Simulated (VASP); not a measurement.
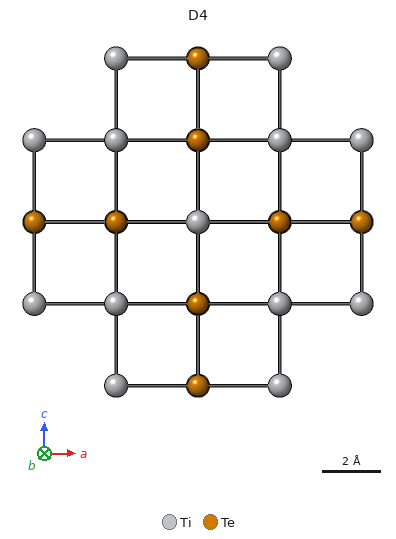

Solid TiTe (a generated structure, set up in Fm-3m), relaxed (cell and atoms) with several dispersion corrections. The picture shows the result with D4. The picture is a ball-and-stick view of the conventional cell (4 times the calculation's cell), seen along the b axis. Lengths and directions refer to the drawn axes.

Computed with VASP 6.6.1: BLYP, VASP PAW PBE potentials, recommended. (plane-wave cutoff 600 eV; k-point mesh 8 × 8 × 8; occupations fermi-dirac; smearing width 0.05 eV; no spin polarisation)

```tsv
dispersion correction	volume (Å³/atom)	a (Å)
D3	?	?
D4	22.602	5.655
none	24.221	5.787
D3(BJ)	21.474	5.559
```

Estimate the missing row from the others, and compare with the calculation.

With D3 the volume falls between D4 (22.602) and none (24.221). The calculation gives 23.463 Å³/atom (a = 5.726 Å). In order of volume: D3(BJ) < D4 < D3 < none; the spread is 12.8 %.

Wall-clock times with 2 atoms in the input: BLYP cell relaxation, 5.7 min; BLYP+D3 cell relaxation, 6.4 min; BLYP+D3(BJ) cell relaxation, 7 min; BLYP+D4 cell relaxation, 16 min. They ran on one MPI rank of AMD EPYC 9R45 (Zen 5). This isn't a like-for-like benchmark. The hosts were shared, so the times are rough.
